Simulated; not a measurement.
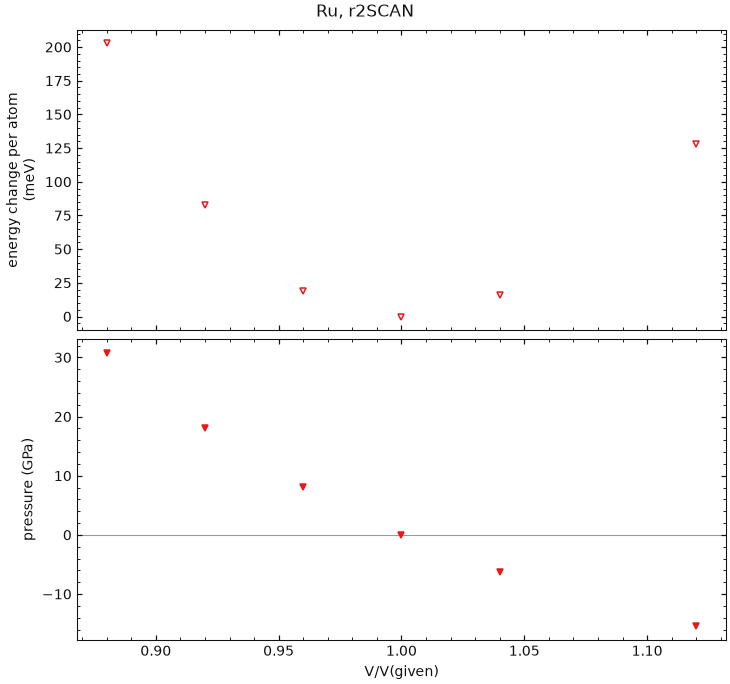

The plot gives the computed energy change per atom and pressure against V/V(given) for Ru, space group Fd-3m (No. 227).

Structure:
```cif
data_structure
_symmetry_space_group_name_H-M 'P 1'
_symmetry_Int_Tables_number 1
_cell_length_a 3.8277
_cell_length_b 3.8277
_cell_length_c 3.8277
_cell_angle_alpha 60.000
_cell_angle_beta 60.000
_cell_angle_gamma 60.000
_cell_volume 39.65
loop_
_atom_site_label
_atom_site_type_symbol
_atom_site_fract_x
_atom_site_fract_y
_atom_site_fract_z
_atom_site_occupancy
Ru1 Ru 0.12500 0.12500 0.12500 1
Ru2 Ru 0.87500 0.87500 0.87500 1
```

Method: plane-wave DFT, scalar-relativistic PAW made under PBE with cores redone for the functional, no dispersion; the given relaxed cell is scaled uniformly, energy at zero smearing counts from the unscaled cell, pressure at the given Fermi-Dirac smearing is positive in compression. Level: r2SCAN, spin-polarised. The state reached is without moments.

- wave cutoff: 500 eV
- smearing width: 0.05 eV
- k mesh: 11×11×11

V(given) is 19.83 Å³/atom.

The point at V/V(given) 1.08 is left out of the plot. What does the calculation give there?

```json
{"V/V(given)": "1.08", "energy change per atom (meV)": "61", "pressure (GPa)": "-11.42"}
```

Caveats: search for a lower magnetic state is off.

Run times: 7 timed runs behind this (r2SCAN equation of state; inputs of 2 atoms) took 8.3 to 14 s of wall time each (median 10 s), on 2 threads of Intel Xeon 6975P-C (Granite Rapids). Launch command: `dft run input.yaml --threads 2 --pin off --max-ram 6144MiB --backend cpu --events-out ev --progress --plain --runs-dir out`. The hosts were shared, so the times are rough. The program was a development build.
